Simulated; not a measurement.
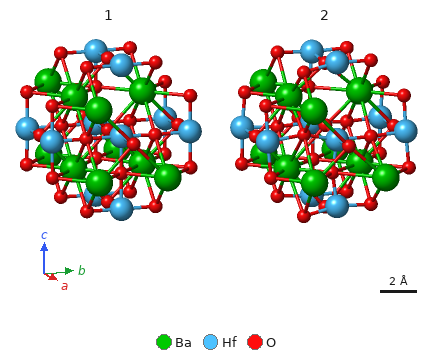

Two geometries of a defect cell of composition Ba$_{7}$Hf$_{8}$O$_{23}$, drawn at one scale. One is the start of a relaxation, the other its converged end. A ball-and-stick model of the atoms within 5.8 Å of the atom that moves most (axes of the cell of the calculation (origin shifted)), seen slightly off an axis.

Method: DFT, PBEsol, PAW, plane waves. (plane-wave cutoff 420 eV; k-point mesh 1 × 1 × 1; mesh shifted by (0.25, 0.25, 0.25); no spin polarisation; atoms relaxed in a fixed cell; force threshold 0.03 eV/Å; at most 80 steps)

Question: Which geometry has the lower energy?

Answer: Structure 2 is the relaxed one. Over 6 geometry steps the energy falls by 3.259 eV per cell of the calculation. The largest force component goes from 4.3 to 0.016 eV/Å. An O atom moves most: 0.32 Å roughly along [1 0 3]. Largest moves by element: O 0.32 Å, Hf 0.20 Å, Ba 0.15 Å. The lattice vectors keep their values. Among the contacts that change: Ba–O 2.924 → 3.334 Å, Ba–O 2.944 → 3.259 Å, Ba–O 2.924 → 3.237 Å, Ba–O 2.952 → 3.237 Å. Bond angles that change, for instance: Hf–O–Hf 179.6° → 161.1°, Hf–O–Hf 178.6° → 161.1°, Hf–O–Hf 179.4° → 162.8°.

Limits of the set-up: the periodic images lie only 8.3 Å apart, so the values are limited by the cell's size.

Run time: the PBEsol relaxation behind this (38 atoms in its input) took 33 s (wall time) on 8 threads of Arm Neoverse V2. Command: `dft run in.yaml --threads 8 --pin off --max-ram 13300MiB --runs-dir r --events-out ev --progress --plain`. The host was shared, and the program was a development build.
